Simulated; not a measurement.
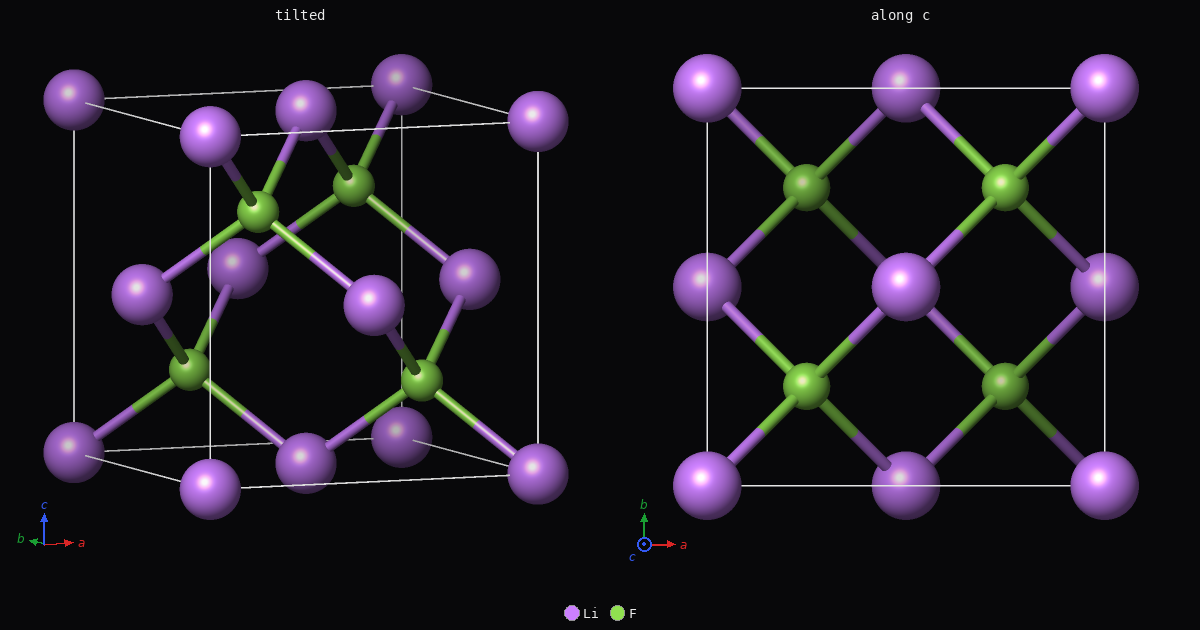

Structure drawing (ball-and-stick), viewed slightly off an axis and along the c axis. The conventional unit cell is outlined; an atom on or near a face, edge or corner is repeated at each equivalent position.

LiF, zinc blende (sphalerite type), space group F-43m (No. 216), a = 4.225 Å, b = 4.225 Å, c = 4.225 Å, α = 90.00°, β = 90.00°, γ = 90.00°. The model was built from a structure type filled with these elements by a generator (whether the compound takes this form wasn't checked). The cell was then strained or its atoms displaced on purpose. It was the input of a calculation with the program.

This one geometry was computed with an electronic-structure code (DFT, plane waves, PAW) at three levels of theory: PBE, HSE06 and r2SCAN. It was relaxed with r2SCAN and then strained.

### Which level gives the highest pressure at this volume, and what does that say about its equilibrium volume?

Highest: PBE (6.1 GPa), which points to the largest equilibrium volume. Lowest, with the smallest volume: r2SCAN (3.0 GPa). Levels within 0.5 GPa of each other can't be told apart.

### How does the band gap change with the level of theory?

PBE: a gap of 8.19 eV, direct; r2SCAN: a gap of 8.93 eV, direct; HSE06: a gap of 10.39 eV, direct.

### Collect the results in a table.

| level | cutoff (eV) | k-mesh of the run's cell | gap (eV) | pressure (GPa) |
| --- | --- | --- | --- | --- |
| PBE | 420 | 10×10×10 | 8.19 | 6.1 |
| HSE06 | 420 | 8×8×8 | 10.39 | 3.8 |
| r2SCAN | 500 | 10×10×10 | 8.93 | 3.0 |

Gaps are taken on the k-mesh, the band path or extra points of each run.

Wall-clock times with 2 atoms in the input: PBE single point, 1.4 s; r2SCAN single point, 2.8 s; HSE06 single point, 37 s. They ran on 2 threads (processor not recorded). The times give a sense of scale, and aren't a controlled comparison. The program was a development build.
